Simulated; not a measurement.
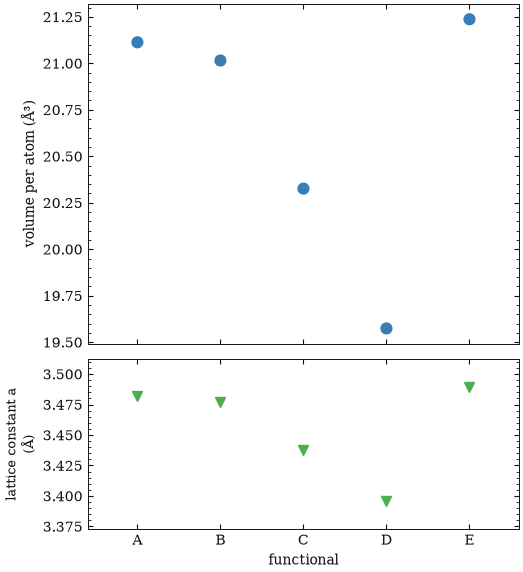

Plotted: volume per atom by functional, with the lattice constant a below, for CaS. The labels are replaced by letters. In alphabetical order the cases are: HSE06; LDA; PBE; PBEsol; r2SCAN.

How it was computed, with an electronic-structure code: relaxed lattice of one prototype by several density functionals, zero stress, symmetry kept, spin-unpolarised plane waves.

- prototype: CsCl
- atoms in cell: 2
- periodic directions: 3

> Which letter stands for which functional?

A: HSE06 (21.1 Å³); B: r2SCAN (21.0 Å³); C: PBEsol (20.3 Å³); D: LDA (19.6 Å³); E: PBE (21.2 Å³).

Cost: 5 timed runs behind this (inputs of 2 atoms) took 1.5 to 19 s of wall time each (median 2.1 s), on 2 threads of AMD EPYC 7R43 (Zen 3). The hosts were shared with other jobs. The program was a development build.
